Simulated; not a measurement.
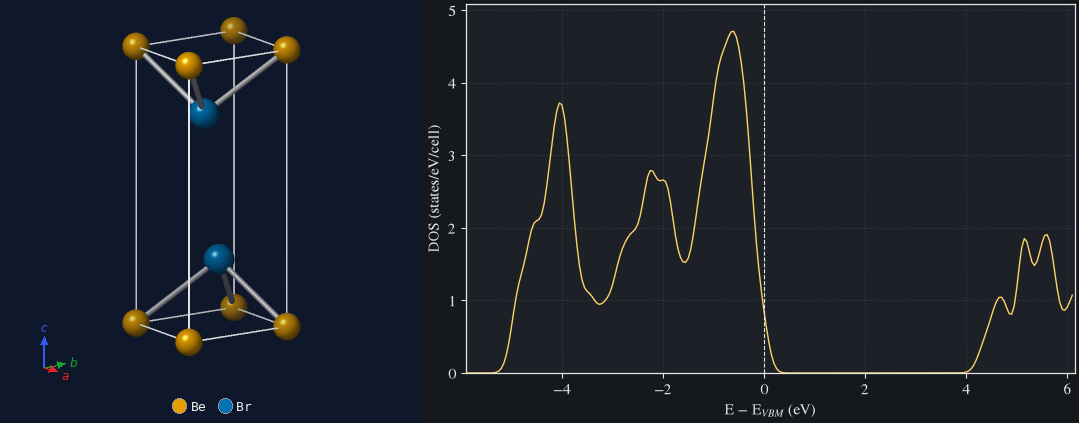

Write a caption that states what the plot shows.

Density of states of BeBr₂, space group P-3m1, 3 atoms in the cell, 1T (CdI2) bulk type, uniaxial (z) strain +4.2%, beside the structure. Method: DFT, PBE, plane waves, PAW, no spin polarisation, 12×12×4 k mesh, 420 eV cutoff. Energies are counted from the top of the valence band. The curve is built from the levels of the k mesh with Gaussians 0.3 eV wide, which also blur the band edges.

There is a gap; over the k points computed it is 4.28 eV (indirect; the smallest direct gap is 4.74 eV). The upper group of valence states starts about 5.0 eV under the valence-band top, with a gap beneath it; it holds about 12 electrons a cell. Within the window shown, the tallest peak of the filled states lies 0.6 eV under the valence-band top, at about 4.7 states per eV and cell.

Timing: the PBE single point behind this (3 atoms in its input) took 0.92 s of wall time on 4 threads (processor not recorded). The program was a development build.
